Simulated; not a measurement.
Consider BaTiO3.

```
CELL_PARAMETERS angstrom
3.99410 0.00000 0.00000
0.00000 3.99410 0.00000
0.00000 0.00000 3.99410
ATOMIC_POSITIONS crystal
Ba 0.00000 0.00000 0.00000
Ti 0.50000 0.50000 0.50000
O 0.50000 0.50000 0.00000
O 0.50000 0.00000 0.50000
O 0.00000 0.50000 0.50000
```

Space group Pm-3m; started from the cubic perovskite prototype, which need not be the ambient phase; computed pressure about 3 GPa in this cell.

Computed with DFT, PBE with spin-orbit coupling, plane waves, PAW.

Question: What will maps of the valence pseudo-density and electron localisation function show?

Answer: Ti–O (2.00 Å): ρ at the midpoint is about 0.64 e/Å³; the ELF peaks at about 0.85 in the valence shell of O, 0.6 Å from its nucleus, and is about 0.20 at the midpoint; no localised pair shows between them.
Ba–O (2.82 Å): the density is about 0.2 e/Å³ at the midpoint; the ELF is about 0.10 at the midpoint; an ionic contact with no shared pair.

Question: Metal or insulator at this level of theory?

Answer: It is gapped, with a Kohn–Sham gap of 1.8 eV at the computed k-points (the band edges may lie off the mesh, which would make the gap smaller).

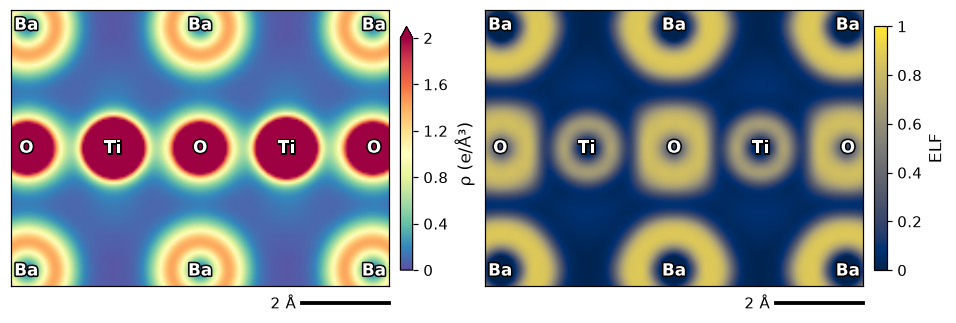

Computed valence pseudo-density and electron localisation function on the (101) plane of the conventional cell, in this order. 

The density is the valence pseudo-density of a PAW calculation; it isn't the true density close to the nuclei.

The run behind this (5 atoms in its input) took 10 s on one NVIDIA H100 GPU, with 2 threads of AMD EPYC 7R13 (Zen 3). The host was shared with other jobs. The program was a development build.
